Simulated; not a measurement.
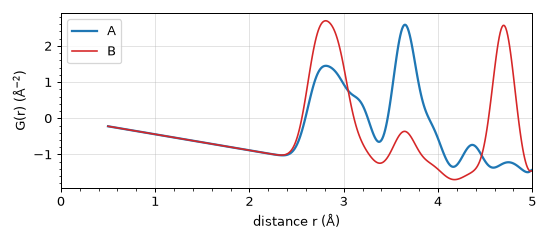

Two calculated pair distribution functions of the same structure of ThCl₄, one with X-ray weights (atomic numbers) and one with neutron weights (tabulated coherent scattering lengths, natural isotope mix where the element has one), both with peak width σ = 0.12 Å. Structure used: the geometry relaxed at fixed volume with the program, DFT PBE, scalar-relativistic, plane waves, PAW.

```cif
data_structure
_symmetry_space_group_name_H-M 'I4_1/amd:1'
_symmetry_Int_Tables_number 141
_cell_length_a 8.5532
_cell_length_b 8.5532
_cell_length_c 7.7577
_cell_angle_alpha 90.000
_cell_angle_beta 90.000
_cell_angle_gamma 90.000
_cell_volume 567.53
loop_
_atom_site_label
_atom_site_type_symbol
_atom_site_symmetry_multiplicity
_atom_site_Wyckoff_symbol
_atom_site_fract_x
_atom_site_fract_y
_atom_site_fract_z
_atom_site_occupancy
Th1 Th 4 a 0.00000 0.00000 0.00000 1
Cl1 Cl 16 h 0.00000 0.31357 0.93139 1
```

Q: Tell the X-ray curve from the neutron curve.

A: Curve A is the neutron PDF and B the X-ray PDF. The weight that changes most is that of Cl–Cl (first at 3.19 Å): 0.19 for X-rays, 0.62 for neutrons.

Q: Give the weight with which each partial g(r) enters the total (Faber–Ziman weights, summing to 1).

A:
| pair | X-ray | neutron |
| --- | --- | --- |
| Th–Th | 0.32 | 0.04 |
| Th–Cl | 0.49 | 0.33 |
| Cl–Cl | 0.19 | 0.62 |

Scattering lengths used: Th 10.31 fm, Cl 9.58 fm.

The PBE fixed-volume relaxation behind this (10 atoms in its input) took 8.3 s on 8 threads of Arm Neoverse V1, with a peak memory of 1.1 GiB. Launch command: `dft run input.yaml --threads 8 --pin off --max-ram 12288MiB --backend cpu --events-out ev --progress --plain --runs-dir out`. The host was shared, and the program was a development build.
